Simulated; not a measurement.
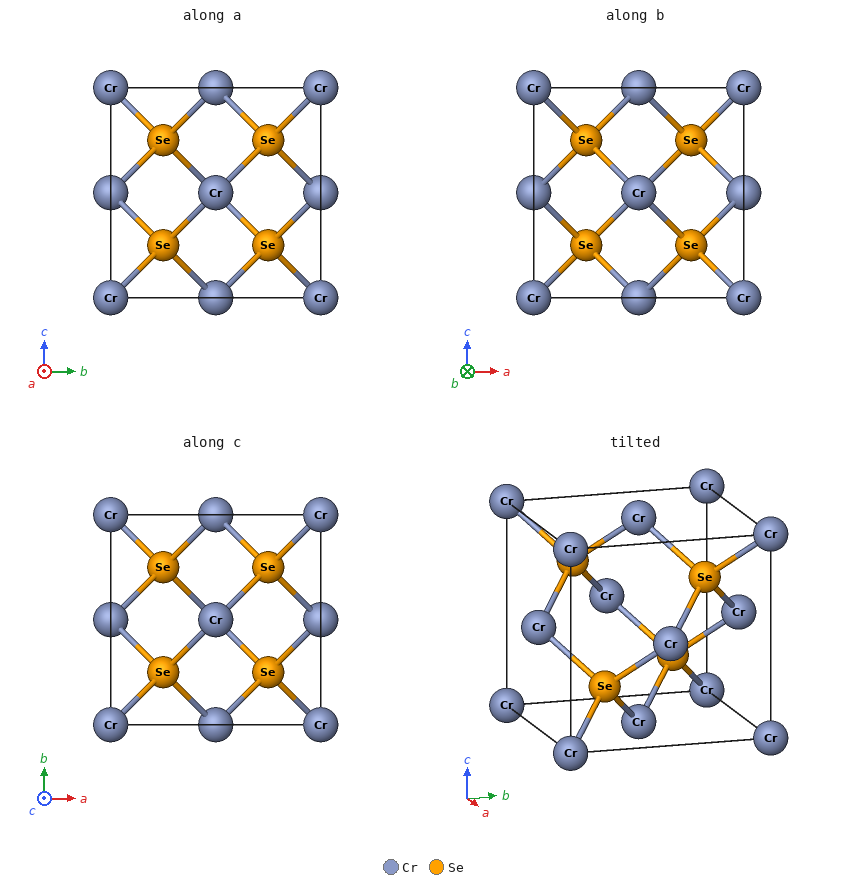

View along the a axis, along the b axis, along the c axis and slightly off an axis, drawn as a ball-and-stick model. The edges of the conventional unit cell are marked.

Lattice parameters: a = 5.9030 Å, b = 5.9030 Å, c = 5.9030 Å, α = 90.000°, β = 90.000°, γ = 90.000°.

Turn the picture into a CIF in P1 with every atom of the cell.

```cif
data_structure
_symmetry_space_group_name_H-M 'P 1'
_symmetry_Int_Tables_number 1
_cell_length_a 5.9030
_cell_length_b 5.9030
_cell_length_c 5.9030
_cell_angle_alpha 90.000
_cell_angle_beta 90.000
_cell_angle_gamma 90.000
_cell_volume 205.70
loop_
_atom_site_label
_atom_site_type_symbol
_atom_site_fract_x
_atom_site_fract_y
_atom_site_fract_z
_atom_site_occupancy
Cr1 Cr 0.0000 0.0000 0.0000 1
Se1 Se 0.2500 0.2500 0.7500 1
Cr2 Cr 0.0000 0.5000 0.5000 1
Se2 Se 0.2500 0.7500 0.2500 1
Cr3 Cr 0.5000 0.0000 0.5000 1
Se3 Se 0.7500 0.2500 0.2500 1
Cr4 Cr 0.5000 0.5000 0.0000 1
Se4 Se 0.7500 0.7500 0.7500 1
```

Its origin is a structure type filled with these elements by a generator (whether the compound takes this form wasn't checked). The cell was then strained or its atoms displaced on purpose. It was the input of a calculation with the program.

Time and hardware: the run behind this (2 atoms in its input) took 84 s (wall time) on one thread of Arm Neoverse V1. The command was `dft run input.yaml --threads 1 --pin off --max-ram 3072MiB --backend cpu --events-out ev --progress --plain --runs-dir out`. The host was shared with other jobs. The program was a development build.
